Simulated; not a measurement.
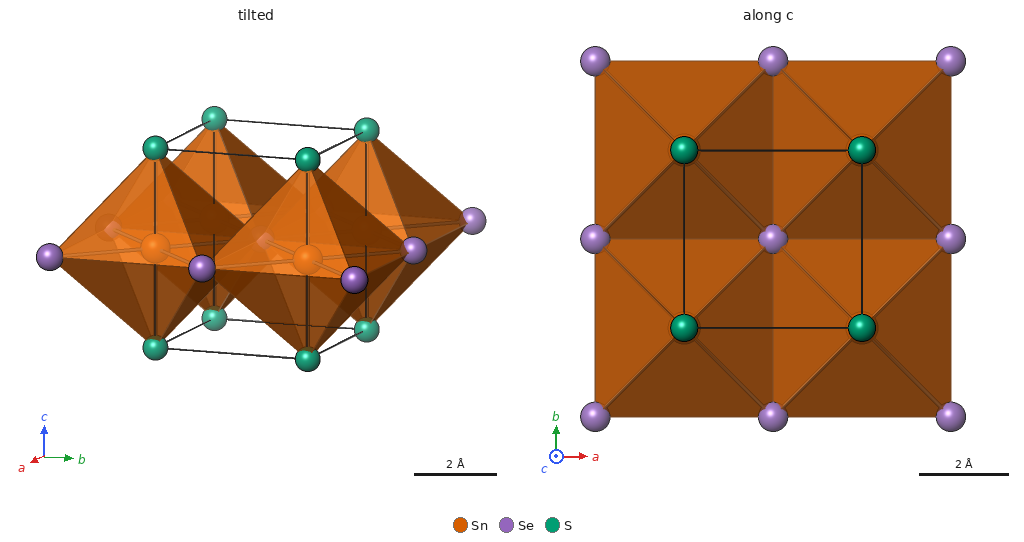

The crystal in a polyhedral representation, seen slightly off an axis and along the c axis. Atoms at the boundary of the conventional unit cell (the box) are drawn once for each face, edge or corner they touch. Some neighbours outside the box are added. Cell: a = 4.02 Å, b = 4.02 Å, c = 5.00 Å, α = 90.00°, β = 90.00°, γ = 90.00°.

The initial geometry was a random cell made by a generator, so it need not be a real form of the compound. Earlier steps of the study may have refined or changed the cell and positions. It went into a calculation with the program.

Give a description of the structure.

Answer. The material is SnSeS. The space group is P4/mmm (No. 123); the lattice is primitive tetragonal. The cell has 3 atoms, namely 1 Sn, 1 Se, 1 S. Each Sn has four Se and two S in a distorted octahedral arrangement (about 2.8 Å to Se, 2.5 Å to S). About every Se there are four Sn in a square planar arrangement at about 2.8 Å. About every S there are two Sn in a linear arrangement at about 2.5 Å. The bonds build a three-dimensional framework.

Setup: DFT PBE, scalar-relativistic, plane waves, PAW; a cutoff energy of 420 eV, k-points on a 12×12×10 grid, Gaussian smearing of 0.1 eV, no spin polarisation.

Is it conducting or gapped at this level?

Answer. No gap: in this calculation bands cross the Fermi level.

How are the electrons shared out in a Bader analysis?

Answer. Sn +1.23 e; Se -0.58 e; S -0.65 e.

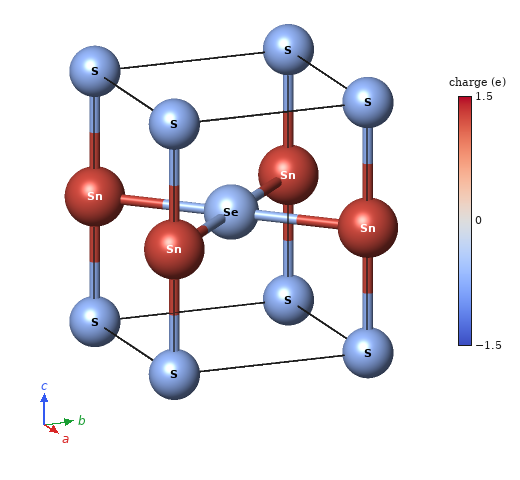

The atoms coloured by those charges. The run's cell of 3 atoms is drawn.

Is this an equilibrium geometry for the method given?

Answer. Yes. All forces vanish to within 0.01 eV/Å. The pressure is 0.0 GPa, close to zero.

The PBE single point behind this (3 atoms in its input) needed 32 s (wall time) on one thread of Intel Xeon 6975P-C (Granite Rapids), with a peak memory of 0.63 GiB. Launch command: `dft run input.yaml --threads 1 --pin off --max-ram 2560MiB --backend cpu --events-out ev --progress --plain --runs-dir out`. The host was shared, and the program was a development build.
